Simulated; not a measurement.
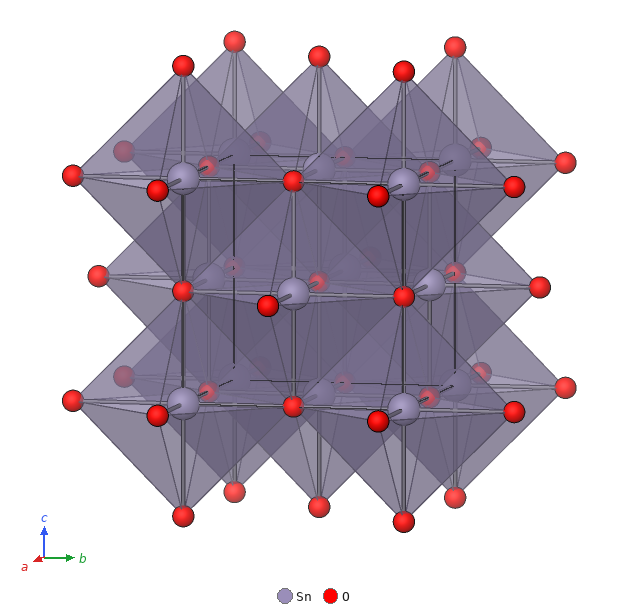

An orthographic polyhedral view of the structure, slightly off an axis. The lines enclose the conventional unit cell; boundary atoms appear with their images. Some neighbours outside the box are added. Cell: a = 5.11 Å, b = 5.11 Å, c = 5.11 Å, α = 90.00°, β = 90.00°, γ = 90.00°.

The structure was taken from a generated cell, made by putting these elements into a known structure type (the compound may or may not exist in this form). What is shown is the relaxed result from the program, DFT, PAW plane waves, PBE.

Question: Notes on the structure:

Answer: The material is SnO. The atoms follow space group Fm-3m (No. 225); the Bravais lattice is face-centred cubic. Prototype: rock salt (NaCl type). In the cell are 4 Sn, 4 O, which makes 4 formula units. The polyhedra are SnO6 octahedra; they share corners and edges. Each Sn atom is coordinated by six O in an octahedral arrangement at about 2.6 Å. The neighbours of O are six Sn in an octahedral arrangement at about 2.6 Å.

Calculation details: DFT, PAW plane waves, PBE; a kinetic-energy cutoff of 420 eV, k-points about 0.25 Å⁻¹ apart, cold smearing of 0.011 eV, no spin polarisation.

Question: Predict the gap.

Answer: A semiconductor at this level, with a gap of 0.38 eV on the k-mesh.

Question: What net charge does each kind of atom have (Bader)?

Answer: Sn +1.25 e; O -1.25 e.

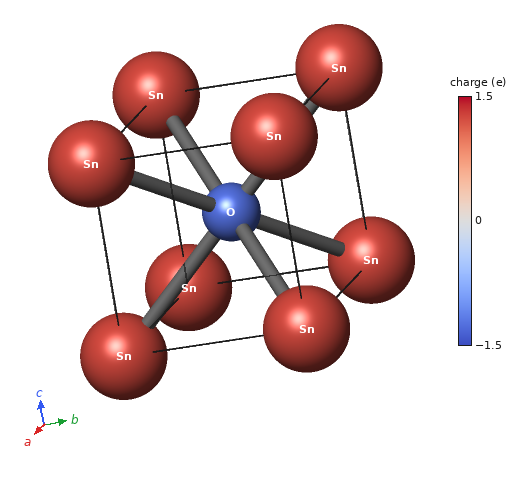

The atoms coloured by those charges. The run's cell of 2 atoms is drawn, so axes and origin can differ from the first picture.

Question: Is the structure relaxed at this level of theory?

Answer: Yes. All forces vanish to within 0.01 eV/Å. The pressure is 0.0 GPa, close to zero.

Timing: the run behind this (2 atoms in its input) took 8.8 s (wall time) on 2 threads of Arm Neoverse V1. Command: `dft run input.yaml --threads 2 --pin off --max-ram 3584MiB --backend cpu --events-out ev --progress --plain --runs-dir out`. The host was shared, so the time is rough. The program was a development build.
